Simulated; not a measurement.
# How the conductance of W/AlN/Mo changes with thickness, part 4 of 8

Aim: the conductance of W/AlN/Mo junctions as the barrier thickens. The lower electrode is W bcc(001), the upper one Mo bcc(001); the barrier is AlN zinc blende(001) (Al and Al faces). In the first transport cell, after relaxation, the nearest pair of electrode and barrier is W–Al at 2.82 Å, at a slant, at the lower face and Mo–Al at 2.78 Å, at a slant, at the upper one. All share a net of side 3.17 Å, which strains the lower electrode by +0.0 %, the upper one by +0.6 % and the barrier by +1.9 %, against typed lattice constants near PBE's. The first steps treat the bulk electrodes alone.

PBE DFT, plane waves, PAW files (the session's first sound run).

So far. Step 4 (Relaxation): The largest force component on a free atom ends at 0.023 eV/Å. At one or more of this run's solves the program warned of density in the dipole ramp over its bound, where dipole, forces and levels can be off.

### Step 5. The open system: T(E)

This step: PBE DFT, plane waves, PAW files; ballistic transmission by layer matching between semi-infinite leads.

System of this step: W/AlN/Mo. The cell holds 31 atoms: 11 W, 5 Al, 4 N and 11 Mo. Cell: a = 3.170 Å, b = 3.170 Å, c = 58.745 Å, α = 90.0°, β = 90.0°, γ = 90.0°. Regions: left electrode, 11 atoms (11 W); barrier, 9 atoms (5 Al and 4 N); right electrode, 11 atoms (11 Mo). Vacuum lies along c.

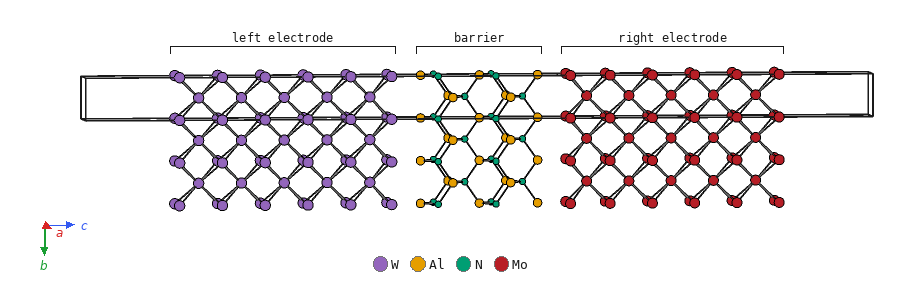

The cell of this step (tungsten purple, aluminium orange, nitrogen teal, molybdenum red). 1×3×1 cells are drawn. Some periodic images of atoms are drawn too.

The relaxed core is set between ideal electrode layers (this cell holds 9 atomic planes between the electrodes; where that differs from the relaxed slab, whole periods were copied in or cut out without a new relaxation), which the solver continues as semi-infinite leads. A wide energy window on a coarse mesh (10×10) shows where the Fermi level lies against the barrier's bands; the projected density of states shows how far the metals' states reach in.

The input, input.yaml:

```yaml
crystal:
  lattice:
    - [3.17, 0.0, 0.0]
    - [0.0, 3.17, 0.0]
    - [0.0, 0.0, 58.7448305703]
  atoms:
    - { symbol: W, position: [0.0, 0.0, 0.119159421] }
    - { symbol: W, position: [0.5, 0.5, 0.1463446431] }
    - { symbol: W, position: [0.0, 0.0, 0.1735298652] }
    - { symbol: W, position: [0.5, 0.5, 0.2007150872] }
    - { symbol: W, position: [0.0, 0.0, 0.2279003093] }
    - { symbol: W, position: [0.5, 0.5, 0.2550855313] }
    - { symbol: W, position: [0.0, 0.0, 0.2822707534] }
    - { symbol: W, position: [0.5, 0.5, 0.3094559754] }
    - { symbol: W, position: [0.0, 0.0, 0.3366411975] }
    - { symbol: W, position: [0.5, 0.5, 0.3638264195] }
    - { symbol: W, position: [0.0, 0.0, 0.3885718105] }
    - { symbol: Al, position: [0.5, 0.0, 0.428267561] }
    - { symbol: "N", position: [0.0, 0.0, 0.4476825999] }
    - { symbol: Al, position: [0.0, 0.5, 0.466297071] }
    - { symbol: "N", position: [0.5, 0.5, 0.4843519468] }
    - { symbol: Al, position: [0.5, 0.0, 0.5030116718] }
    - { symbol: "N", position: [0.0, 0.0, 0.5211031032] }
    - { symbol: Al, position: [0.0, 0.5, 0.5397277601] }
    - { symbol: "N", position: [0.5, 0.5, 0.5577731342] }
    - { symbol: Al, position: [0.5, 0.0, 0.5769352829] }
    - { symbol: Mo, position: [0.0, 0.0, 0.6158004322] }
    - { symbol: Mo, position: [0.5, 0.5, 0.6392701863] }
    - { symbol: Mo, position: [0.0, 0.0, 0.6661113411] }
    - { symbol: Mo, position: [0.5, 0.5, 0.6929524958] }
    - { symbol: Mo, position: [0.0, 0.0, 0.7197936506] }
    - { symbol: Mo, position: [0.5, 0.5, 0.7466348053] }
    - { symbol: Mo, position: [0.0, 0.0, 0.77347596] }
    - { symbol: Mo, position: [0.5, 0.5, 0.8003171148] }
    - { symbol: Mo, position: [0.0, 0.0, 0.8271582695] }
    - { symbol: Mo, position: [0.5, 0.5, 0.8539994242] }
    - { symbol: Mo, position: [0.0, 0.0, 0.880840579] }
kpoints:
  mp_grid: { grid: [8, 8, 1] }
scf:
  occupations: { method: fermi_dirac, width: 0.1 }
  max_iter: 150
hamiltonian:
  xc: pbe
output:
  transmission:
    kmesh: [10, 10]
    e_range: [-3, 3]
    de: 0.1
    leads: [[4, 5], [25, 26]]
  dos: { projected: true, e_range: [-6, 5], de: 0.05 }
  write_potential: true
  write_density: true
  volumetric_format: npy
  elf: true
```

Started as:

```sh
$ dft run input.yaml --threads 4 --pin off --max-ram 12288MiB --backend cpu --events-out ev --progress --plain --runs-dir out
```

Numbers of over 12 decimals in the logs are rounded to 6 here.

What it wrote:

```text
[...]
Crystal: 31 atoms, lattice volume = 590.321 Å³
Basis set: ecut = 420 eV, 11581 PW (Γ)
Bands: 206, of which v1, the nominal top of the filled ones, is band 172 counted from 1 (171 counted from 0)
Symmetry: 4 space group operations
[...]
k-points: 25 of 64
[...]
SCF iter   1: F=—  HF=-172975.346502 eV  |F-HF|=—  |Δ(HF+E_count)|=         —  Δρ=9.54e-3  dr2=3.31e1  ethr=1.77e-3  ⟨swp⟩=8.2  Hψ=23649  notcnv=0
[...]
SCF iter  10: F=-172975.111825 eV  HF=-172975.111825 eV  |F-HF|=5.20e-8  |Δ(HF+E_count)|=   8.27e-9  Δρ=1.57e-6  dr2=6.54e-8  ethr=2.92e-11  ⟨swp⟩=8.4  Hψ=14539  notcnv=0
SCF 1 converged in 10 iterations: F = -172975.111825 eV  dr2 = 6.54e-8
[...]
transmission: 234 of 2340 steps passed
transmission: 468 of 2340 steps passed
[...]
transmission: 2340 of 2340 steps passed
WARN: The output density's exchange-correlation potential varies sharply where the density is thin. Do not read a vacuum level from v_tot or v_xc, or from such a field of the output density. On a cell that repeats whose density bears no net charge and no dipole along the vacuum's axis use v_es (v_loc + v_h of the components); under efield.dipole_correction with no amplitude use v_es + v_field, which holds any externa [...]
SCF converged after 10 iterations
Free energy (F): -172975.111825 eV
[...]
Internal energy: -172974.528511 eV  (E = F + TS)
E sigma→0 (E₀):  -172974.820168 eV
Entropy (-TS):   -0.583314 eV (-18.817 meV/atom)
Fermi energy:    13.329174 eV
[...]
--- Band table (eV; the first three rows and the last of 25) ---
  k-point 0: bands = [... 168 lower, 12.9177, 12.9267, 13.0144, 13.0500, 13.0616, 13.0713, 13.1593, 13.1997, ... 30 higher]
  k-point 1: bands = [... 168 lower, 13.0692, 13.1301, 13.1979, 13.2308, 13.3020, 13.4039, 13.4107, 13.5191, ... 30 higher]
  k-point 2: bands = [... 168 lower, 13.0411, 13.1191, 13.1334, 13.2276, 13.6269, 13.6803, 13.7169, 13.7177, ... 30 higher]
  k-point 24: bands = [... 168 lower, 14.1345, 14.1703, 14.6338, 14.8513, 14.9354, 14.9540, 15.0274, 15.0937, ... 30 higher]
--- Transmission ---
  basis      : 89 plane waves across, 65 finite elements along
  points     : 36, standing for a mesh of 10 x 10
  energies   : 61 from -3.000000 to 3.000000 eV about the Fermi level, 0.100000 eV apart; the leads are filled to 0.000000 eV, and channels, transmission and decay are at 0.000000 eV
  crystal 0  : W1, at the sites [4, 5], period 1.5970 Å, over 15.97 Å; its Hamiltonian steps by up to 70.7 meV: too much for a lead, lay more layers or, if its atoms are ordered, name the step of that order
    offset         : up to 0.0000 Å between an atom of the period and one for which it stands
    channels       : 1.260000e0 a spin
    conductance    : none, the energies end too early or step too widely for 300 K: set another output.transmission.e_range or a lower de, or, where they end at an eighth of basis.ecutwfc, a higher one
    slowest decay  : 0.0543 /Å at (0.2000, 0.3000)
  crystal 1  : Mo1, at the sites [25, 26], period 1.5768 Å, over 15.77 Å; its Hamiltonian steps by up to 29.6 meV: too much for a lead, lay more layers or, if its atoms are ordered, name the step of that order
[...]
channels       : 1.620000e0 a spin
[...]
slowest decay  : 0.0564 /Å at (0.5000, 0.2000)
  junction   : crystal 0 to crystal 1, 14.88 to 43.77 Å
    transmission   : 3.193545e-4 a spin
[...]
```

Wall time 6.9 min (4 threads of Arm Neoverse V1, shared host); peak memory 4.6 GiB.

Numbers from this step:

* free energy: -172975.1118 eV
* Fermi energy: 13.33 eV
* level to which the leads are filled: 0 eV from the Fermi level
* transmission at the Fermi level (a spin, zone mean): 3.19e-4
* channels of the lower lead: 1.26
* channels of the upper lead: 1.62
* potential step in the lower lead: 70.7 meV
* potential step in the upper lead: 29.6 meV

One spin. The transmission, zone mean by energy, zero at the Fermi level:

```
energy (eV)  transmission, zone mean
     -3.000                   0.0780
     -2.900                    0.155
     -2.700                    0.149
     -2.500                   0.0211
     -2.100                   0.0184
     -2.000                  0.00986
     -1.500                  0.00642
     -1.000                  0.00224
     -0.500                  0.00510
      0.000                   3.2e-4
      0.500                   1.8e-4
      1.000                   1.9e-4
      1.500                   8.7e-4
      2.000                  0.00251
      2.400                   0.0438
      2.500                   0.0289
      3.000                   0.0542
```

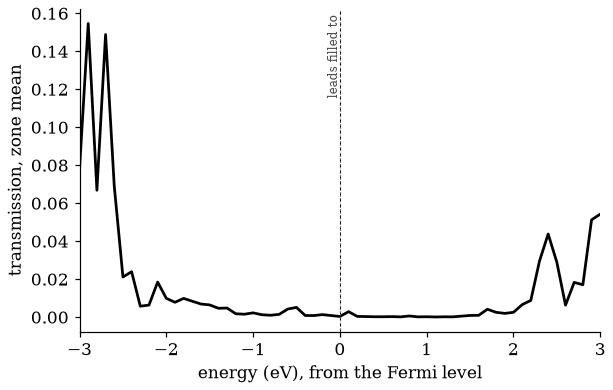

Transmission, zone mean against energy.

One spin. Open channels, zone mean against energy, zero at the Fermi level:

```
energy (eV)  lower lead  upper lead
     -3.000        2.01        1.89
     -2.500        2.19        1.91
     -2.000        3.35        2.15
     -1.500        2.11        2.79
     -1.000        1.38         1.9
     -0.500        1.14        1.26
      0.000        1.26        1.62
      0.500         1.7        2.14
      1.000         2.4        2.94
      1.500        2.48        2.62
      2.000        2.56        2.42
      2.500        2.26        2.24
      3.000        2.58        2.08
```

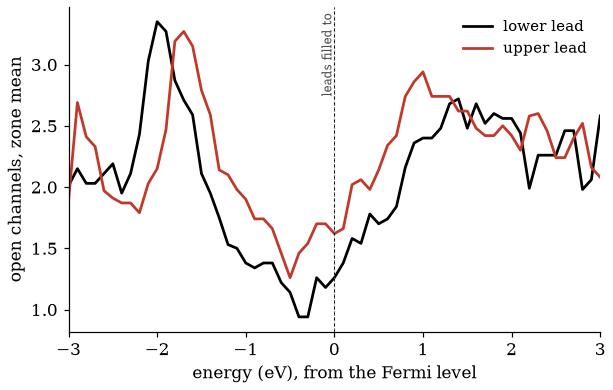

Open channels, zone mean, plotted against energy.

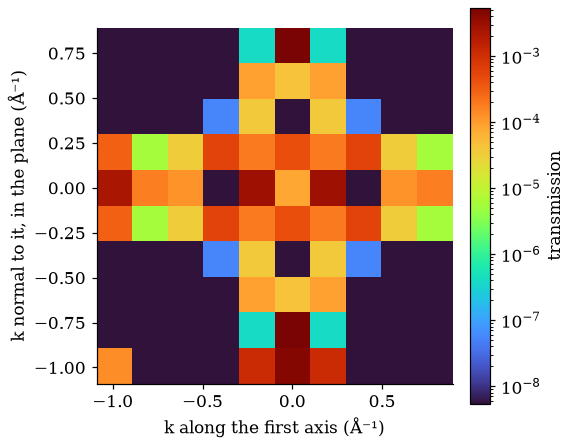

Transmission over k1 and k2. At 0.0000 eV from the Fermi level; zeros and values more than six decades under the largest are shown at that floor.

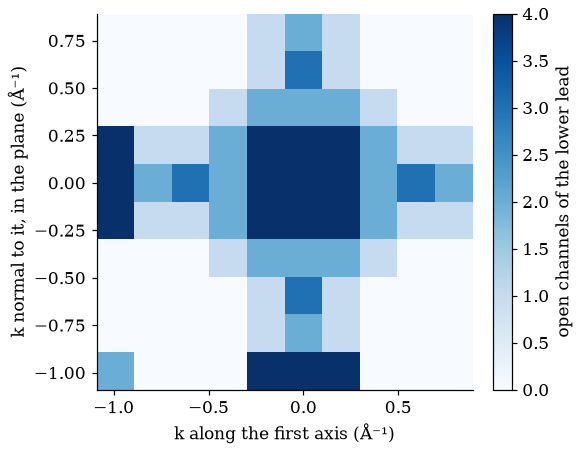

Open channels of the lower lead over k1 and k2. At 0.0000 eV from the Fermi level.

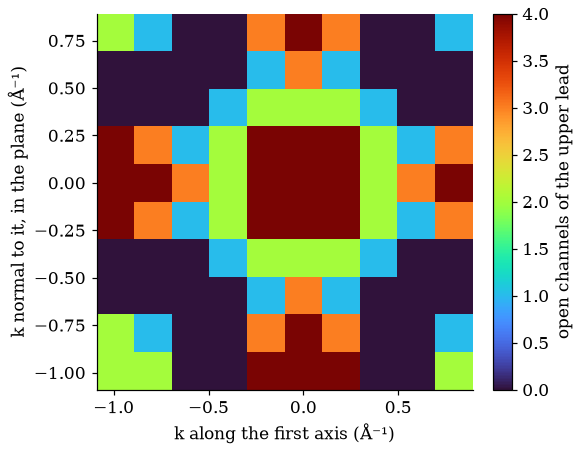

Open channels of the upper lead over k1 and k2. At 0.0000 eV from the Fermi level.

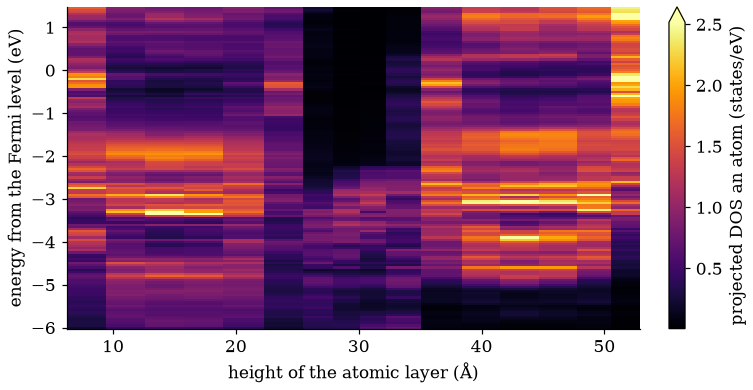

Projected DOS an atom over height of the atomic layer and energy from the Fermi level. Layers: W W W W W W W W W W W Al N Al N Al N Al N Al Mo Mo Mo Mo Mo Mo Mo Mo Mo Mo Mo; projections on atoms miss part of the total, and the computed bands can run out at the top of the range; a column is the mean of 2 neighbouring layers, the last of those left over.

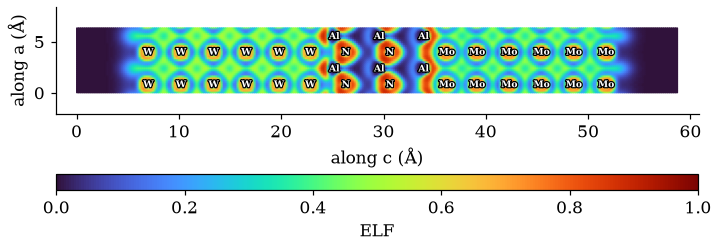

ELF in the ca plane at fractional y = 0.000, with atoms of W and Al and N and Mo within 0.2 Å of it. It is the smooth field of the valence electrons, not physical close to the nuclei. The map starts off the cell's origin, so that atoms lie inside it.

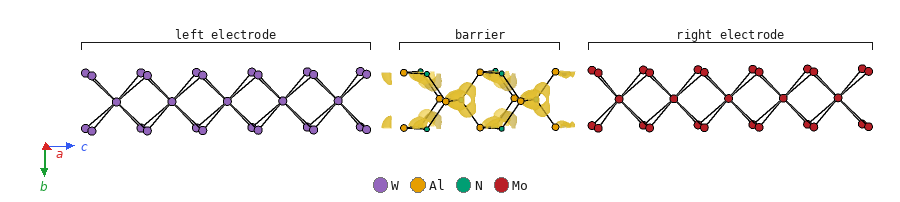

Surface of ELF = 0.81.

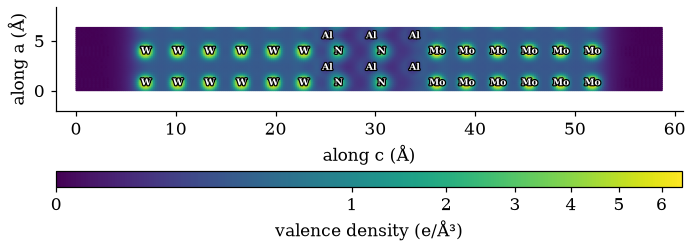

Valence density in the ca plane at fractional y = 0.000, with atoms of W and Al and N and Mo within 0.2 Å of it. It is the smooth field of the valence electrons, not physical close to the nuclei. The map starts off the cell's origin, so that atoms lie inside it. The colour scale is stretched toward low values.

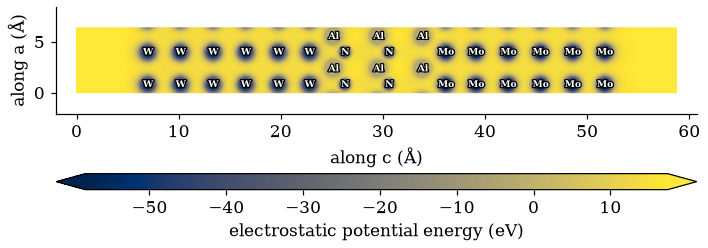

Electrostatic potential energy in the ca plane at fractional y = 0.000, with atoms of W and Al and N and Mo within 0.2 Å of it. With pseudopotentials it is smooth inside the atoms' cores, unlike the true potential. The map starts off the cell's origin, so that atoms lie inside it.

At the Fermi level the transmission is 3.2e-4, as a zone mean for one spin on this coarse mesh. At the Fermi level the layers of this cell's barrier hold from 0.0080 to 0.67 states an eV and atom. In the worse lead the potential repeats within 71 meV, which the program flags as too much for a lead, so G carries that doubt.

(Continued in part 5 of 8.)

[Logs are printed without paths, hosts, clocks, repeated set-up lines and the standing remarks that a program may print on its own settings, such as how far it seeks lower states.]

[Hosts, paths, dates, database ids (printed as entryN), source tags and the programs' standing remarks are cut or masked in the printed files.]
